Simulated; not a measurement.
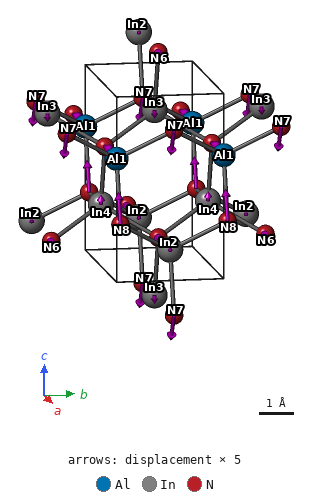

This is a relaxation of crystalline AlIn$_{3}$N$_{4}$ (a generated structure, set up in Pm). The starting structure is drawn; purple arrows show the displacements (the part carried along by the change of the cell is left out), magnified 5 times.

A ball-and-stick model of the cell of the calculation, seen slightly off an axis.

Theory: DFT, PBE, plane waves, PAW.

Input file:
```yaml
crystal:
  lattice:
    - [5.2274218897, 0.0, 0.0]
    - [0.0, 3.2011156704, 0.0]
    - [0.0, 0.0, 5.544494982]
  atoms:
    - { symbol: Al, position: [0.0, 0.0, 0.6666666667] }
    - { symbol: In, position: [0.0, 0.5, 0.1666666667] }
    - { symbol: In, position: [0.5, 0.5, 0.8333333333] }
    - { symbol: In, position: [0.5, 0.0, 0.3333333333] }
    - { symbol: "N", position: [0.625, 0.0, 0.6666666667] }
    - { symbol: "N", position: [0.625, 0.5, 0.1666666667] }
    - { symbol: "N", position: [0.125, 0.5, 0.8333333333] }
    - { symbol: "N", position: [0.125, 0.0, 0.3333333333] }
kpoints:
  mp_grid: { grid: [4, 8, 4] }
hamiltonian:
  xc: pbe
scf:
  occupations: { method: fermi_dirac, width: 0.02 }
relax:
  f_tol: 0.005
  cell: {}
output:
  write_density: true
  write_potential: true
  elf: true
  volumetric_format: npy
```

Launched with:
```bash
dft run input.yaml --threads 4 --pin off --max-ram 6451MiB --backend cpu --events-out ev --progress --plain --runs-dir out
```

Describe the change and its energy.

The largest moves relative to the cell, 0.20 Å, are those of N5 and N7. N7 goes along [−2 0 −3]. By element the largest moves are N 0.20 Å, In 0.06 Å, Al 0.01 Å. The drawn cell changes as follows: a 5.227 → 5.608 Å (+7.3 %), b 3.201 → 3.448 Å (+7.7 %), c 5.544 → 6.019 Å (+8.6 %), β 90.0° → 90.2°; the volume changes by +25.4 %. Near-neighbour distances that change, for instance: In2–N7 1.960 → 2.245 Å, In3–N7 1.960 → 2.223 Å, In2–N8 1.960 → 2.185 Å, In4–N8 1.960 → 2.182 Å. Bond angles that change, for instance: Al1–N7–Al1 109.5° → 118.5°, N7–Al1–N7 109.5° → 118.5°, N7–In2–N8 109.5° → 117.1°. The space group stays Pm (No. 6). The energy falls by 587 meV per atom in 8 accepted moves (10 points after the start). The largest force component goes from 4.7 to 0.0012 eV/Å. Pressure: 58.31 GPa at the start and 0.01 GPa at the end. At 2 points the geometry stayed and the basis and grid were re-selected for the new cell (energy shift of 19.1 meV per atom at most each time). The run took 46 s on 4 threads of Arm Neoverse V2, with other jobs on the host, peak memory 0.54 GiB.
